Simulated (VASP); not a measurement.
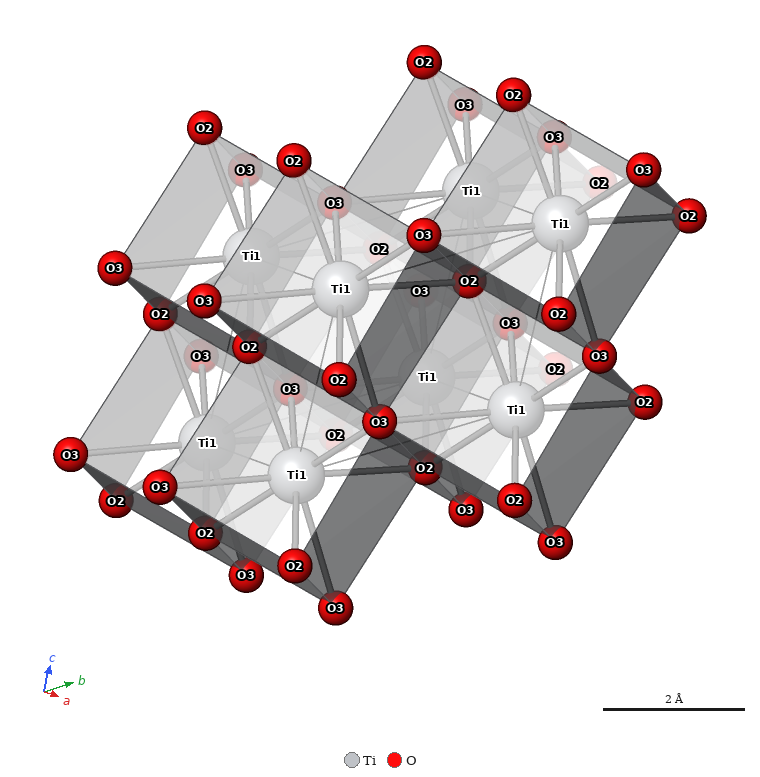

**Figure 1.** The input geometry of the first run (polyhedral view of the reduced cell, seen slightly off an axis; polyhedra are completed across the faces of the cell; atoms are numbered from 1 in the order of the input).

# Two runs on TiO$_{2}$

System: TiO$_{2}$ (P1, 3 atoms in the cell).
Method of the first run: DFT, PBE, plane waves, PAW (VASP 6.6.1).

The structure was built on a prototype by a generator. 

## INCAR, the first run
```
ENCUT = 520.000000
SIGMA = 0.020000
EDIFF = 1.00e-07
GGA = PE
PREC = Accurate
IBRION = -1
ISIF = 2
ISMEAR = -1
NBANDS = 19
NELM = 120
NSW = 0
LASPH = .TRUE.
LCHARG = .FALSE.
LWAVE = .FALSE.
LREAL = .FALSE.
```

## KPOINTS, the first run
```
KPOINTS created by Atomic Simulation Environment
0
Gamma
8 8 8
0 0 0
```

## POSCAR, the first run
```
Ti O
 1.0000000000000000
     0.0554000000000000    2.3511000000000002    2.3702999999999999
     2.3285999999999998    0.0098000000000000    2.4159000000000002
     2.3462000000000001    2.4142999999999999   -0.0079000000000000
 Ti  O
   1   2
Cartesian
  4.6483294600000002  2.4431425199999999  2.4104384500000000
  1.1803411400000001  1.1648167000000000  1.1479132100000002
  3.5794568000000000  3.5847577400000001  3.5415324800000003
```

Command:
```bash
mpirun -np 1 vasp_std
```

Hardware: 1 CPU thread, shared host.

## OSZICAR and lines of OUTCAR (the first run)
```
N       E                     dE             d eps       ncg     rms          rms(c)
DAV:   1     0.247868327925E+03    0.24787E+03   -0.12941E+04  9888   0.152E+03
DAV:   2    -0.146088415574E+02   -0.26248E+03   -0.24837E+03 10620   0.419E+02
DAV:   3    -0.346090266110E+02   -0.20000E+02   -0.19805E+02 11416   0.120E+02
DAV:   4    -0.352768803376E+02   -0.66785E+00   -0.66634E+00 13975   0.195E+01
DAV:   5    -0.352879827018E+02   -0.11102E-01   -0.11099E-01 11394   0.244E+00    0.221E+01
DAV:   6    -0.263190044503E+02    0.89690E+01   -0.42108E+01 11971   0.786E+01    0.878E+00
DAV:   7    -0.260109961823E+02    0.30801E+00   -0.87867E+00 11678   0.274E+01    0.633E+00
DAV:   8    -0.258457023999E+02    0.16529E+00   -0.52272E-01 11442   0.772E+00    0.335E+00
DAV:   9    -0.259332133376E+02   -0.87511E-01   -0.80853E-01 12356   0.858E+00    0.285E+00
DAV:  10    -0.258485314936E+02    0.84682E-01   -0.36087E-01 11849   0.582E+00    0.928E-01
DAV:  11    -0.258424230167E+02    0.61085E-02   -0.31473E-02 11329   0.202E+00    0.251E-01
DAV:  12    -0.258419104413E+02    0.51258E-03   -0.26556E-03 11137   0.493E-01    0.988E-02
DAV:  13    -0.258418846330E+02    0.25808E-04   -0.82619E-05 11280   0.112E-01    0.802E-02
DAV:  14    -0.258417924907E+02    0.92142E-04   -0.47102E-04 12731   0.168E-01    0.195E-02
DAV:  15    -0.258417960214E+02   -0.35307E-05   -0.19849E-05 11254   0.475E-02    0.240E-02
DAV:  16    -0.258417922598E+02    0.37616E-05   -0.15926E-05 10861   0.453E-02    0.313E-03
DAV:  17    -0.258417924653E+02   -0.20549E-06   -0.53296E-07 11381   0.677E-03    0.513E-04
DAV:  18    -0.258417925009E+02   -0.35629E-07   -0.71047E-08  6959   0.225E-03
   1 F= -.25841793E+02 E0= -.25841793E+02  d E =-.489695E-12
[... from OUTCAR:]
   NELECT =      24.0000    total number of electrons
 E-fermi :   8.7245
  free  energy   TOTEN  =       -25.8417925009 eV
  energy  without entropy=      -25.8417925009  energy(sigma->0) =      -25.84179250
```

For the second run the input was changed thus:
```diff
-GGA = PE
+GGA = PS
-     0.0554000000000000    2.3511000000000002    2.3702999999999999
-     2.3285999999999998    0.0098000000000000    2.4159000000000002
-     2.3462000000000001    2.4142999999999999   -0.0079000000000000
+     0.0578000000000000    2.4550999999999998    2.4192000000000000
+     2.3496999999999999    0.0102000000000000    2.4668000000000001
+     2.3149999999999999    2.4680000000000000    0.0449000000000000
-  4.6483294600000002  2.4431425199999999  2.4104384500000000
-  1.1803411400000001  1.1648167000000000  1.1479132100000002
-  3.5794568000000000  3.5847577400000001  3.5415324800000003
+  2.3644997300000004  2.4563161999999998  4.7706942200000002
+  1.1508235800000000  1.1729715000000001  1.2665240099999999
+  3.5276418999999999  3.8028492400000000  3.6629803900000000
```

Predict how the results change.

The total energies belong to different methods, so their difference says nothing on which is more stable or more accurate. The gap on the mesh goes from 0.92 to 0.67 eV. The pressure goes from 21.95 to 2.56 GPa. The largest force goes from 0.827 to 1.332 eV/Å. The volume per atom goes from 8.77 to 9.13 Å³. The functional changes from PBE to PBEsol. The number of SCF iterations is the same.

## OSZICAR and lines of OUTCAR (the second run)
```
N       E                     dE             d eps       ncg     rms          rms(c)
DAV:   1     0.241705787443E+03    0.24171E+03   -0.12459E+04  9888   0.151E+03
DAV:   2    -0.150960594066E+02   -0.25680E+03   -0.24266E+03 10556   0.414E+02
DAV:   3    -0.355469350938E+02   -0.20451E+02   -0.20202E+02 12112   0.119E+02
DAV:   4    -0.362282016052E+02   -0.68127E+00   -0.67936E+00 13720   0.192E+01
DAV:   5    -0.362404284535E+02   -0.12227E-01   -0.12224E-01 11545   0.255E+00    0.212E+01
DAV:   6    -0.278356162193E+02    0.84048E+01   -0.42376E+01 11993   0.765E+01    0.956E+00
DAV:   7    -0.274060936041E+02    0.42952E+00   -0.11037E+01 11633   0.292E+01    0.637E+00
DAV:   8    -0.271917932247E+02    0.21430E+00   -0.51974E-01 11363   0.753E+00    0.365E+00
DAV:   9    -0.272748656457E+02   -0.83072E-01   -0.14778E+00 11863   0.111E+01    0.335E+00
DAV:  10    -0.271533449670E+02    0.12152E+00   -0.52467E-01 12533   0.646E+00    0.114E+00
DAV:  11    -0.271425859242E+02    0.10759E-01   -0.59152E-02 11308   0.256E+00    0.402E-01
DAV:  12    -0.271415721644E+02    0.10138E-02   -0.41193E-03 11161   0.570E-01    0.185E-01
DAV:  13    -0.271414680549E+02    0.10411E-03   -0.94561E-05 11353   0.108E-01    0.149E-01
DAV:  14    -0.271411577851E+02    0.31027E-03   -0.12071E-03 13286   0.267E-01    0.301E-02
DAV:  15    -0.271411657675E+02   -0.79824E-05   -0.38682E-05 11179   0.609E-02    0.365E-02
DAV:  16    -0.271411520744E+02    0.13693E-04   -0.55023E-05 10516   0.791E-02    0.542E-03
DAV:  17    -0.271411522828E+02   -0.20842E-06   -0.26966E-06 11419   0.135E-02    0.266E-03
DAV:  18    -0.271411522117E+02    0.71136E-07   -0.40039E-07  8935   0.617E-03
   1 F= -.27141152E+02 E0= -.27141152E+02  d E =-.140156E-09
[... from OUTCAR:]
   NELECT =      24.0000    total number of electrons
 E-fermi :   8.1219
  free  energy   TOTEN  =       -27.1411522117 eV
  energy  without entropy=      -27.1411522116  energy(sigma->0) =      -27.14115221
```

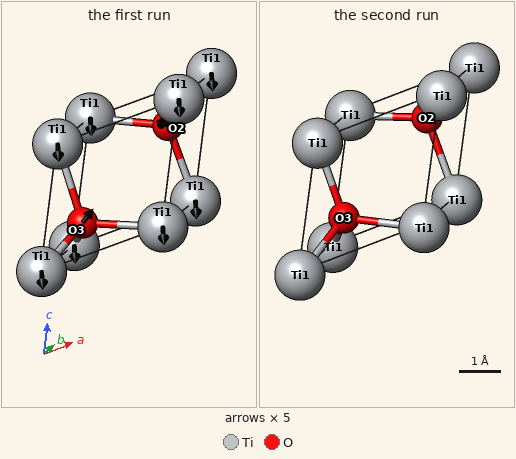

**Figure 2.** The two input geometries at one scale (ball-and-stick view of the reduced cell, seen slightly off an axis). The black arrows on the first give the shifts of the atoms relative to the cell, with their mean removed, magnified 5 times. The atom that moves furthest relative to the cell is Ti1 (0.12 Å). By element the largest moves are Ti 0.12 Å, O 0.10 Å. (The mean shift of all atoms is removed.) Cell: a 3.264 → 3.352 Å (+2.7 %), b 3.303 → 3.276 Å (−0.8 %), c 3.339 → 3.447 Å (+3.2 %), α 60.9° → 60.4°, β 61.1° → 60.1°. Volume +4.0 %. Among the contacts that change: Ti1–O3 1.930 → 2.140 Å, Ti1–O2 2.020 → 2.175 Å.

## The two runs side by side

| quantity | the first run | the second run |
| --- | --- | --- |
| outcome | converged | converged |
| free energy per atom (eV) | −8.6139 | −9.0471 |
| gap on the mesh (eV) | 0.92 | 0.67 |
| pressure (GPa) | 21.95 | 2.56 |
| volume per atom (Å³) | 8.77 | 9.13 |
| largest force (eV/Å) | 0.827 | 1.332 |
| SCF iterations | 18 | 18 |
| irreducible k-points | 260 | 260 |

Wall time of the runs with 3 atoms in the input: PBE single point, 2.8 min; PBEsol single point, 2.9 min. They ran on one MPI rank of Intel Xeon Platinum 8488C. The times give a sense of scale, and aren't a controlled comparison. The machines were shared, so the times are rough.
